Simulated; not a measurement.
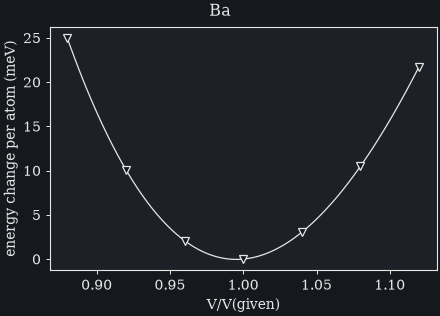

Plotted: energy change per atom against V/V(given) for Ba, space group P6_3/mmc (No. 194).

The given structure:
```yaml
crystal:
  lattice:
    - [4.47844, 0.00000, 0.00000]
    - [-2.23922, 3.87844, 0.00000]
    - [0.00000, 0.00000, 7.33911]
  atoms:
    - { symbol: Ba, position: [0.33333, 0.66667, 0.25000] }
    - { symbol: Ba, position: [0.66667, 0.33333, 0.75000] }
```

Method: plane-wave DFT, scalar-relativistic PAW made under PBE with cores redone for the functional, no dispersion; the given relaxed cell is scaled uniformly, energy at zero smearing counts from the unscaled cell, pressure at the given Fermi-Dirac smearing is positive in compression. Level: PBE, no spin polarisation.

- wave cutoff: 420 eV
- smearing width: 0.1 eV
- k mesh: 13×13×7

V(given) is 63.74 Å³/atom.

From this curve and the settings, what does the calculation give for the pressure at the same points?

The pressure falls from 1.23 GPa at V/V(given) 0.88 to −0.77 GPa at 1.12, and changes sign near 1.00.

```tsv
V/V(given)	pressure (GPa)
0.88	1.23
0.92	0.76
0.96	0.36
1.00	0.01
1.04	-0.29
1.08	-0.55
1.12	-0.77
```

Cost: 7 timed runs behind this (PBE equation of state; inputs of 2 atoms) took 8.2 to 21 s of wall time each (median 13 s), on one thread (processor not recorded). The program was a development build.
